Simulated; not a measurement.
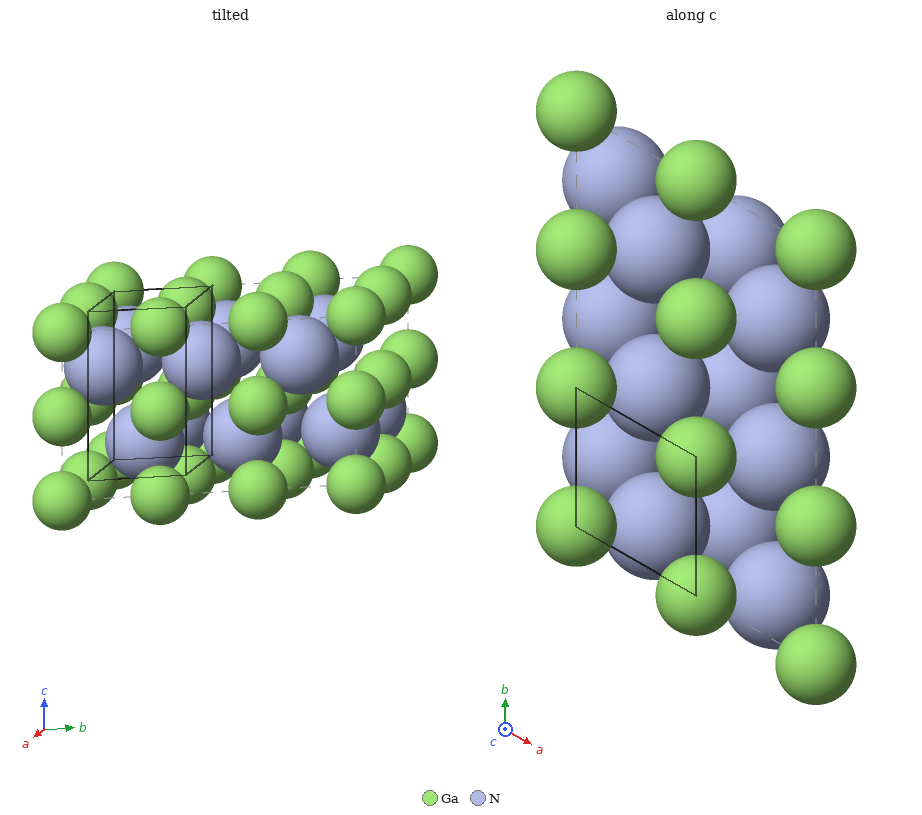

Space-filling representation of a periodic structure, projected slightly off an axis and along the c axis. The drawing covers 2×3×1 cells, and the solid lines enclose one conventional unit cell.

GaN, space group P6_3/mmc (No. 194), a = 2.97 Å, b = 2.97 Å, c = 5.03 Å, α = 90.00°, β = 90.00°, γ = 120.00°.

Calculation details: G0W0 on PBE, plane waves, PAW; a basis cut at 420 eV, k-grid 6×6×4, no spin polarisation.

> Metal or not?

A semiconductor with a GW gap of 2.11 eV on the k-mesh; by the Kohn–Sham levels that the GW step starts from, with a gap of 1.33 eV, indirect; the smallest direct gap is 1.76 eV.

Starting structure: a structure type filled with these elements by a generator (whether the compound takes this form wasn't checked). Earlier steps of the study may have refined or changed the cell and positions. It went into a calculation with the program.

Run time: the run behind this (4 atoms in its input) took 22 s of wall time on 2 threads (processor not recorded). The program was a development build.
